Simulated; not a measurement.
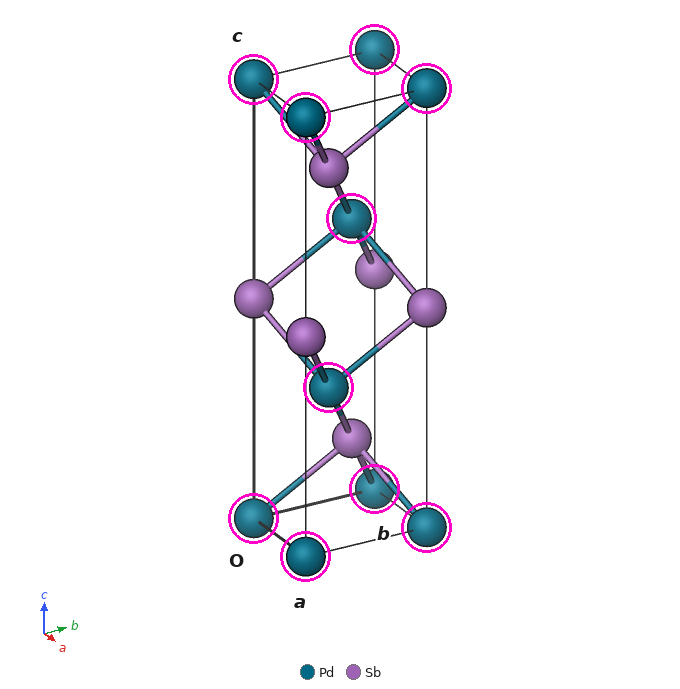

One unit cell; the ringed atoms, with their copies on corners, edges and faces, form one crystallographic orbit. Crystal: SbPd, the geometry relaxed with DFT PBE, scalar-relativistic, plane waves, PAW; the starting structure was generated, so it need not be a known form of this composition. All values are computed from the atomic coordinates in the standard setting (tolerance 0.002 Å).

a = 3.880 Å, b = 3.880 Å, c = 9.852 Å, α = 90.00°, β = 90.00°, γ = 120.00°; space group R-3m (No. 166, hexagonal axes).

Q: Which Wyckoff position do the ringed atoms fill?

A: Pd on 3a, site symmetry -3m: 36 operations a cell over 12 that keep the site give 3 atoms, with 0 free parameters.

Q: List their coordinates.

A: (0, 0, 0); (2/3, 1/3, 1/3); (1/3, 2/3, 2/3).

Run time: the PBE cell relaxation behind this (6 atoms in its input) needed 4.1 min on one thread of Arm Neoverse V1, with a peak memory of 0.63 GiB. The host was shared, and the program was a development build.
